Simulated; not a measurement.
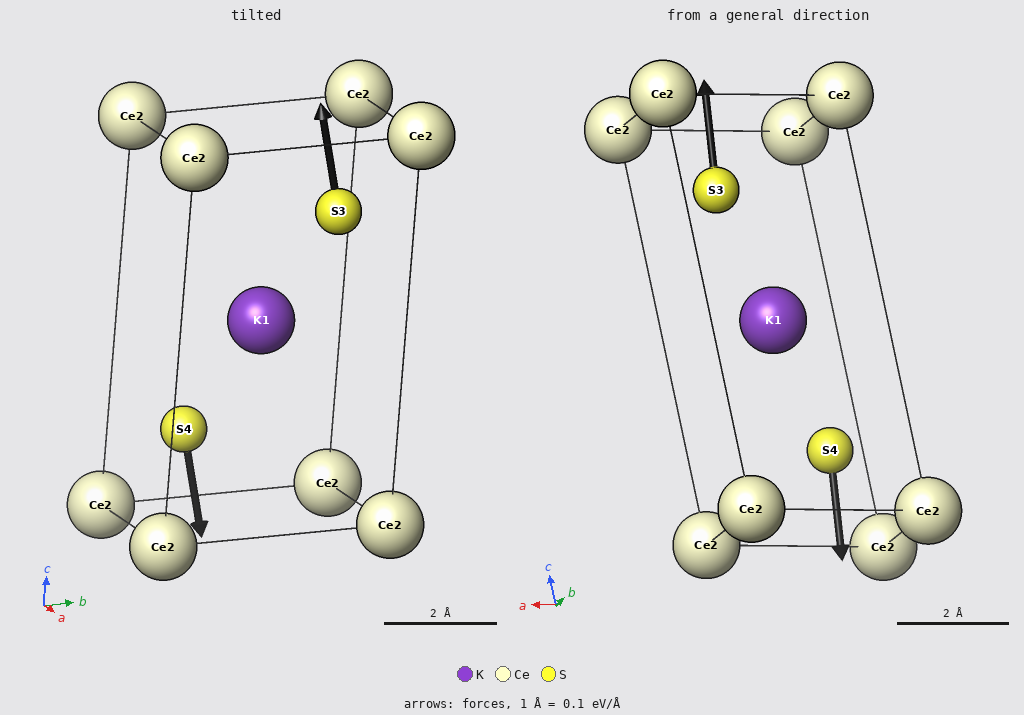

Shown here is a spheres-only view of the crystal, taken slightly off an axis and from a general direction. The cell (the run's own, in a reduced setting) is outlined; an atom on or near a face, edge or corner is repeated at each equivalent position. The arrows are the computed forces on the atoms.

System: KCeS2. The numbers come from an electronic-structure code, DFT PBE+U, scalar-relativistic, plane waves, PAW, using wavefunction cutoff 420 eV, k-points about 0.29 Å⁻¹ apart, Gaussian smearing of 0.05 eV, U_eff = 5.00 eV on Ce f, no spin polarisation (a spin-restricted run, not always the ground state).

> Is this an equilibrium geometry?

No. The atoms still feel forces of up to about 0.16 eV/Å, above a usual threshold of 0.01 to 0.03 eV/Å.

> Find the atom with the largest force.

S3 and S4, about 0.16 eV/Å.

It goes back to a structure type filled with these elements by a generator (whether the compound takes this form wasn't checked). Earlier steps of the study may have refined or changed the cell and positions. A calculation with the program used it as input.

Cost: the PBE+U single point behind this (4 atoms in its input) took 9 s of wall time on 2 threads of Arm Neoverse V2, with a peak memory of 0.49 GiB. The command was `dft run input.yaml --threads 2 --pin off --max-ram 2662MiB --backend cpu --events-out ev --progress --plain --runs-dir out`. The host was shared, so the time is rough. The program was a development build.
